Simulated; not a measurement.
**Run report: SiC, geometry relaxation (part 1 of 2)**

SiC (Fm-3m, 2 atoms in the cell), computed with DFT, PBE, PAW with the program's default frozen-core files, scalar-relativistic, no spin polarisation.

The structure was built on a prototype by a generator; it need not be a known phase. It belongs to a series of runs on one base structure; here: cell relaxed at zero pressure. Figures and captions count atoms from 1; the log counts them from 0 in places.

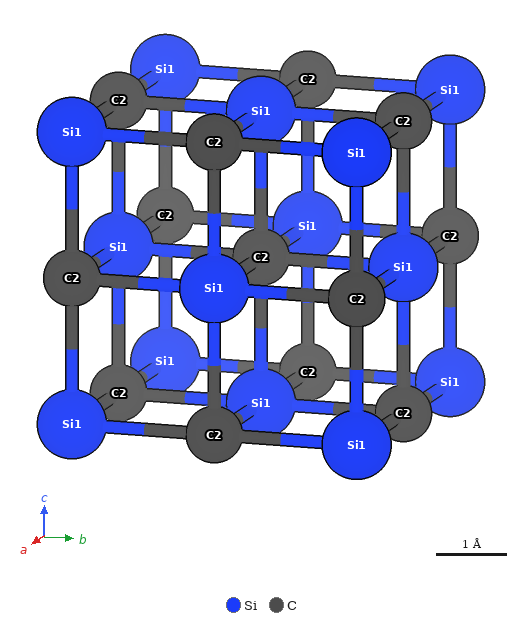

The input geometry (ball-and-stick view of the cell 4 times as large as that of the calculation, set on its symmetry axes, seen slightly off an axis; atoms are numbered from 1 in the order of the input).

The input:
```yaml
crystal:
  lattice:
    - [0.0, 2.15443469, 2.15443469]
    - [2.15443469, 0.0, 2.15443469]
    - [2.15443469, 2.15443469, 0.0]
  atoms:
    - { symbol: Si, position: [0.0, 0.0, 0.0] }
    - { symbol: C, position: [0.5, 0.5, 0.5] }
kpoints:
  mp_grid: { grid: [16, 16, 16] }
scf:
  occupations: { method: fermi_dirac, width: 0.1 }
hamiltonian:
  xc: pbe
  pseudopotentials: { kind: paw }
output:
  forces: true
  stress: true
relax:
  f_tol: 0.005
  max_steps: 40
  cell: {}
```

Run on 1 thread of Intel Xeon (Granite Rapids), 32 GiB of memory available, shared host.

Launch command:
```bash
dft run input.yaml --threads 1 --pin off --max-ram 3584MiB --backend cpu --events-out ev --progress --plain --runs-dir out
```

Output:
```
Engine: dft, x86_64-unknown-linux-gnu
Pseudopotentials: kind: paw
Pseudopotential: Si, paw, valence charge 4, recommended cutoff 420 eV (normal), Si.paw
Pseudopotential: C, paw, valence charge 4, recommended cutoff 420 eV (normal), C.paw
Functional definition: PBE
  parameter kappa = 0.804
  parameter beta = 0.06672455060314922
  exchange = pbe_x(kappa = kappa, mu = beta*pi^2/3)
  correlation = pbe_c(beta = beta)
Crystal: 2 atoms, lattice volume = 20.000 Å³
Basis set: ecut = 420 eV, 387 PW (Γ), exchange–correlation on 48×48×48 points (8 copies of the dense FFT grid, shifted against one another)
Bands: 8, of which v1, the nominal top of the filled ones, is band 4 counted from 1 (3 counted from 0)
Symmetry: 48 space group operations
Space group: Fm-3m (ITA 225), of the structure as read, at distance tolerance 2.7e-5 Å
k-points: 145 of 4096
Non-local potential: Si, projectors of the file, l = 0: 2, l = 1: 2, l = 2: 2
Non-local potential: C, projectors of the file, l = 0: 2, l = 1: 2, l = 2: 1
PAW form: soft (Blöchl's): semilocal exchange-correlation on the pseudo side does not see the compensation charge
PAW one-centre angular grid: Si, 110 points (default); XC on 64 Gauss nodes
PAW one-centre angular grid: C, 110 points (default); XC on 64 Gauss nodes
Initial density: superposition of atomic densities (neutral atoms: chi_scale 0, normalization atom), corrected by the library's trained network
Initial wavefunctions: pseudopotential atomic-orbital guess
Functional: x = pbe(κ = 0.804, μ = 0.2195149727645171), c = pbe(β = 0.06672455060314922)
SCF iter   1: F=—  HF=-885.336001 eV  |F-HF|=—  |Δ(HF+E_count)|=         —  Δρ=3.57e-3  dr2=3.00e-3  ethr=1.77e-3  ⟨swp⟩=5.2  Hψ=8858  notcnv=0
preconditioner: auto → none  [metal: Δε(μ)=0.026 eV  Ē_g=13.022 eV  σ=0.100 eV  W_gap=0.07  n_scr=0 (ndim 8)  ℏωp=23.5 eV  f_vac=0.000  D(μ)=0.63/eV (n_scr^D=0)]
SCF iter   2: F=—  HF=-885.335449 eV  |F-HF|=—  |Δ(HF+E_count)|=   5.51e-4  Δρ=1.36e-3  dr2=3.98e-4  ethr=3.75e-5  ⟨swp⟩=1.0  Hψ=2321  notcnv=0
SCF iter   3: F=—  HF=-885.335436 eV  |F-HF|=—  |Δ(HF+E_count)|=   1.38e-5  Δρ=1.81e-4  dr2=4.10e-6  ethr=4.97e-6  ⟨swp⟩=2.2  Hψ=1662  notcnv=0
SCF iter   4: F=—  HF=-885.335436 eV  |F-HF|=—  |Δ(HF+E_count)|=   3.16e-7  Δρ=2.43e-5  dr2=1.40e-7  ethr=5.12e-8  ⟨swp⟩=2.7  Hψ=1750  notcnv=0
iter 5 did not close the SCF: its close was put off for the readings that it lacked (scf_convergence_deferred on its scf_iter line)
SCF iter   5: F=-885.335436 eV  HF=-885.335436 eV  |F-HF|=1.24e-9  |Δ(HF+E_count)|=   3.55e-8  Δρ=2.78e-6  dr2=1.74e-9  ethr=1.75e-9  ⟨swp⟩=2.1  Hψ=1589  notcnv=0
SCF iter   6: F=-885.335436 eV  HF=-885.335436 eV  |F-HF|=3.41e-13  |Δ(HF+E_count)|=  3.92e-10  Δρ=8.35e-8  dr2=6.53e-13  ethr=2.18e-11  ⟨swp⟩=1.5  Hψ=3520  notcnv=0
SCF 1 converged in 6 iterations: F = -885.335436 eV  dr2 = 6.53e-13
  greatest PAW one-centre occupation: 0.643 electrons in one spin orbital (limit 2), on the C atom at site 1 (counted from 0), in its partial waves of l = 0
relax step   1: F+E_penalty+E_count = -885.33543584 eV  Δ(F+E_penalty+E_count) = +0.000e0 eV  max|allowed force component| = 2.038e-30 eV/Å  Δτ_max = 0.0000 Å  P = -29.155 GPa  Ω = 20.000 Å³  (6 SCF iters, dr2 threshold 1.00e-7 eV, accepted)
Crystal: 2 atoms, lattice volume = 18.126 Å³
Basis set: ecut = 420 eV, 339 PW (Γ), exchange–correlation on 48×48×48 points (8 copies of the dense FFT grid, shifted against one another)
Initial density: handed on by an earlier stage of this run
Initial wavefunctions: those handed on with the density
iter 1 solved again at ethr=1.46e-3 eV; its pass at ethr=3.10e-3 eV (dr2=1.17e-1 eV) is discarded
SCF iter   1: F=—  HF=-885.648403 eV  |F-HF|=—  |Δ(HF+E_count)|=         —  Δρ=2.34e-2  dr2=1.18e-1  ethr=1.46e-3  ⟨swp⟩=1.0  Hψ=10189  notcnv=0
preconditioner: auto → none  [metal: Δε(μ)=0.039 eV  Ē_g=14.107 eV  σ=0.100 eV  W_gap=0.10  n_scr=0 (ndim 8)  ℏωp=24.7 eV  f_vac=0.000  D(μ)=0.36/eV (n_scr^D=0)]
SCF iter   2: F=—  HF=-885.616272 eV  |F-HF|=—  |Δ(HF+E_count)|=   3.21e-2  Δρ=7.14e-3  dr2=8.47e-3  ethr=1.46e-3  ⟨swp⟩=2.3  Hψ=2200  notcnv=0
SCF iter   3: F=—  HF=-885.613764 eV  |F-HF|=—  |Δ(HF+E_count)|=   2.51e-3  Δρ=1.68e-3  dr2=2.74e-4  ethr=1.06e-4  ⟨swp⟩=2.3  Hψ=1749  notcnv=0
SCF iter   4: F=—  HF=-885.613807 eV  |F-HF|=—  |Δ(HF+E_count)|=   4.32e-5  Δρ=1.02e-4  dr2=1.34e-6  ethr=3.43e-6  ⟨swp⟩=2.0  Hψ=1746  notcnv=0
SCF iter   5: F=—  HF=-885.613808 eV  |F-HF|=—  |Δ(HF+E_count)|=   1.22e-6  Δρ=1.44e-5  dr2=1.10e-8  ethr=2.50e-9  ⟨swp⟩=4.2  Hψ=3553  notcnv=0
SCF iter   6: F=-885.613808 eV  HF=-885.613808 eV  |F-HF|=0.00e0  |Δ(HF+E_count)|=   1.60e-8  Δρ=5.33e-7  dr2=3.70e-11  ethr=1.38e-10  ⟨swp⟩=1.5  Hψ=3511  notcnv=0
SCF 2 converged in 6 iterations: F = -885.613808 eV  dr2 = 3.70e-11
  greatest PAW one-centre occupation: 0.642 electrons in one spin orbital (limit 2), on the C atom at site 1 (counted from 0), in its partial waves of l = 0
relax step   2: F+E_penalty+E_count = -885.61380811 eV  Δ(F+E_penalty+E_count) = -2.784e-1 eV  max|allowed force component| = 1.331e-30 eV/Å  Δτ_max = 0.0000 Å  P = -16.469 GPa  Ω = 18.126 Å³  energy of the carried Pulay correction = +3.222e-3 eV  (6 SCF iters, dr2 threshold 2.00e-7 eV, accepted)
Crystal: 2 atoms, lattice volume = 16.166 Å³
Basis set: ecut = 420 eV, 331 PW (Γ), exchange–correlation on 48×48×48 points (8 copies of the dense FFT grid, shifted against one another)
iter 1 solved again at ethr=1.93e-3 eV; its pass at ethr=3.10e-3 eV (dr2=1.54e-1 eV) is discarded
SCF iter   1: F=—  HF=-885.727602 eV  |F-HF|=—  |Δ(HF+E_count)|=         —  Δρ=2.95e-2  dr2=1.55e-1  ethr=1.93e-3  ⟨swp⟩=1.0  Hψ=10346  notcnv=0
preconditioner: auto → none  [metal: Δε(μ)=0.259 eV  Ē_g=15.419 eV  σ=0.100 eV  W_gap=0.49  n_scr=0 (ndim 8)  ℏωp=26.1 eV  f_vac=0.000  D(μ)=0.16/eV (n_scr^D=0)]
SCF iter   2: F=—  HF=-885.680515 eV  |F-HF|=—  |Δ(HF+E_count)|=   4.71e-2  Δρ=6.68e-3  dr2=5.56e-3  ethr=1.93e-3  ⟨swp⟩=2.3  Hψ=2209  notcnv=0
SCF iter   3: F=—  HF=-885.678754 eV  |F-HF|=—  |Δ(HF+E_count)|=   1.76e-3  Δρ=1.97e-3  dr2=3.31e-4  ethr=6.95e-5  ⟨swp⟩=2.3  Hψ=1733  notcnv=0
SCF iter   4: F=—  HF=-885.678742 eV  |F-HF|=—  |Δ(HF+E_count)|=   1.18e-5  Δρ=1.64e-4  dr2=2.78e-6  ethr=4.14e-6  ⟨swp⟩=2.0  Hψ=1746  notcnv=0
SCF iter   5: F=—  HF=-885.678743 eV  |F-HF|=—  |Δ(HF+E_count)|=   7.95e-7  Δρ=1.62e-5  dr2=1.28e-8  ethr=2.50e-9  ⟨swp⟩=4.7  Hψ=3647  notcnv=0
SCF iter   6: F=-885.678743 eV  HF=-885.678743 eV  |F-HF|=1.05e-10  |Δ(HF+E_count)|=   2.05e-8  Δρ=1.10e-6  dr2=1.91e-10  ethr=1.60e-10  ⟨swp⟩=1.5  Hψ=3529  notcnv=0
SCF 3 converged in 6 iterations: F = -885.678743 eV  dr2 = 1.91e-10
  greatest PAW one-centre occupation: 0.647 electrons in one spin orbital (limit 2), on the C atom at site 1 (counted from 0), in its partial waves of l = 0
relax step   3: F+E_penalty+E_count = -885.67874302 eV  Δ(F+E_penalty+E_count) = -6.493e-2 eV  max|allowed force component| = 1.331e-30 eV/Å  Δτ_max = 0.0000 Å  P = +8.903 GPa  Ω = 16.166 Å³  energy of the carried Pulay correction = +6.952e-3 eV  (6 SCF iters, dr2 threshold 2.00e-7 eV, accepted)
Crystal: 2 atoms, lattice volume = 16.803 Å³
iter 1 solved again at ethr=2.84e-4 eV; its pass at ethr=3.10e-3 eV (dr2=2.28e-2 eV) is discarded
SCF iter   1: F=—  HF=-885.699519 eV  |F-HF|=—  |Δ(HF+E_count)|=         —  Δρ=1.09e-2  dr2=2.28e-2  ethr=2.84e-4  ⟨swp⟩=1.0  Hψ=9573  notcnv=0
preconditioner: auto → none  [metal: Δε(μ)=0.009 eV  Ē_g=14.874 eV  σ=0.100 eV  W_gap=0.02  n_scr=0 (ndim 8)  ℏωp=25.6 eV  f_vac=0.000  D(μ)=0.32/eV (n_scr^D=0)]
SCF iter   2: F=—  HF=-885.692886 eV  |F-HF|=—  |Δ(HF+E_count)|=   6.63e-3  Δρ=2.70e-3  dr2=1.03e-3  ethr=2.84e-4  ⟨swp⟩=2.3  Hψ=2204  notcnv=0
SCF iter   3: F=—  HF=-885.692552 eV  |F-HF|=—  |Δ(HF+E_count)|=   3.34e-4  Δρ=7.11e-4  dr2=4.57e-5  ethr=1.28e-5  ⟨swp⟩=2.4  Hψ=1647  notcnv=0
SCF iter   4: F=—  HF=-885.692552 eV  |F-HF|=—  |Δ(HF+E_count)|=   1.22e-7  Δρ=4.03e-5  dr2=1.24e-7  ethr=2.50e-9  ⟨swp⟩=3.0  Hψ=4660  notcnv=0
SCF iter   5: F=-885.692552 eV  HF=-885.692552 eV  |F-HF|=9.15e-10  |Δ(HF+E_count)|=   1.10e-7  Δρ=3.51e-6  dr2=6.64e-10  ethr=1.54e-9  ⟨swp⟩=2.0  Hψ=4055  notcnv=0
SCF 4 converged in 5 iterations: F = -885.692552 eV  dr2 = 6.64e-10
  greatest PAW one-centre occupation: 0.645 electrons in one spin orbital (limit 2), on the C atom at site 1 (counted from 0), in its partial waves of l = 0
relax step   4: F+E_penalty+E_count = -885.69255174 eV  Δ(F+E_penalty+E_count) = -1.381e-2 eV  max|allowed force component| = 7.691e-30 eV/Å  Δτ_max = 0.0000 Å  P = -1.000 GPa  Ω = 16.803 Å³  energy of the carried Pulay correction = +5.695e-3 eV  (5 SCF iters, dr2 threshold 2.00e-7 eV, accepted)
Crystal: 2 atoms, lattice volume = 16.734 Å³
iter 1 solved again at ethr=3.07e-6 eV; its pass at ethr=3.10e-3 eV (dr2=2.45e-4 eV) is discarded
SCF iter   1: F=—  HF=-885.692981 eV  |F-HF|=—  |Δ(HF+E_count)|=         —  Δρ=1.14e-3  dr2=2.46e-4  ethr=3.07e-6  ⟨swp⟩=1.0  Hψ=8796  notcnv=0
preconditioner: auto → none  [metal: Δε(μ)=0.059 eV  Ē_g=14.948 eV  σ=0.100 eV  W_gap=0.15  n_scr=0 (ndim 8)  ℏωp=25.7 eV  f_vac=0.000  D(μ)=0.30/eV (n_scr^D=0)]
SCF iter   2: F=—  HF=-885.692910 eV  |F-HF|=—  |Δ(HF+E_count)|=   7.15e-5  Δρ=2.83e-4  dr2=1.12e-5  ethr=3.07e-6  ⟨swp⟩=2.3  Hψ=1663  notcnv=0
SCF iter   3: F=—  HF=-885.692907 eV  |F-HF|=—  |Δ(HF+E_count)|=   2.53e-6  Δρ=7.43e-5  dr2=4.95e-7  ethr=1.40e-7  ⟨swp⟩=2.4  Hψ=1655  notcnv=0
SCF iter   4: F=-885.692907 eV  HF=-885.692907 eV  |F-HF|=1.05e-9  |Δ(HF+E_count)|=   2.43e-8  Δρ=3.90e-6  dr2=1.03e-9  ethr=2.50e-9  ⟨swp⟩=4.0  Hψ=3499  notcnv=0
SCF 5 converged in 4 iterations: F = -885.692907 eV  dr2 = 1.03e-9
relax step   5: F+E_penalty+E_count = -885.69290703 eV  Δ(F+E_penalty+E_count) = -3.553e-4 eV  max|allowed force component| = 1.196e-29 eV/Å  Δτ_max = 0.0000 Å  P = -0.013 GPa  Ω = 16.734 Å³  energy of the carried Pulay correction = +5.830e-3 eV  (4 SCF iters, dr2 threshold 2.00e-7 eV, accepted)
Basis set: ecut = 420 eV, 331 PW (Γ), exchange–correlation on 40×40×40 points (8 copies of the dense FFT grid, shifted against one another)
Initial wavefunctions: pseudopotential atomic-orbital guess (no wavefunctions were taken with the density)
iter 1 solved again at ethr=8.91e-8 eV; its pass at ethr=3.10e-3 eV (dr2=7.13e-6 eV) is discarded
SCF iter   1: F=—  HF=-885.690615 eV  |F-HF|=—  |Δ(HF+E_count)|=         —  Δρ=4.49e-4  dr2=4.74e-6  ethr=8.91e-8  ⟨swp⟩=2.9  Hψ=11936  notcnv=0
preconditioner: auto → none  [metal: Δε(μ)=0.059 eV  Ē_g=14.946 eV  σ=0.100 eV  W_gap=0.15  n_scr=0 (ndim 8)  ℏωp=25.7 eV  f_vac=0.000  D(μ)=0.30/eV (n_scr^D=0)]
SCF iter   2: F=—  HF=-885.690618 eV  |F-HF|=—  |Δ(HF+E_count)|=   2.91e-6  Δρ=2.23e-4  dr2=1.05e-6  ethr=5.92e-8  ⟨swp⟩=2.1  Hψ=1731  notcnv=0
SCF iter   3: F=—  HF=-885.690619 eV  |F-HF|=—  |Δ(HF+E_count)|=   1.40e-6  Δρ=6.09e-5  dr2=1.94e-7  ethr=1.31e-8  ⟨swp⟩=2.2  Hψ=1769  notcnv=0
SCF iter   4: F=—  HF=-885.690619 eV  |F-HF|=—  |Δ(HF+E_count)|=   1.57e-7  Δρ=4.86e-6  dr2=9.96e-10  ethr=2.42e-9  ⟨swp⟩=2.5  Hψ=1710  notcnv=0
SCF iter   5: F=-885.690619 eV  HF=-885.690619 eV  |F-HF|=2.84e-12  |Δ(HF+E_count)|=   1.10e-9  Δρ=2.19e-7  dr2=2.00e-12  ethr=1.00e-12  ⟨swp⟩=3.8  Hψ=4935  notcnv=0
SCF 6 converged in 5 iterations: F = -885.690619 eV  dr2 = 2.00e-12
```

Timing: the run behind this (2 atoms in its input) took 5.3 s on one thread of Intel Xeon 6975P-C (Granite Rapids). The machine was shared with other jobs. The program was a development build.
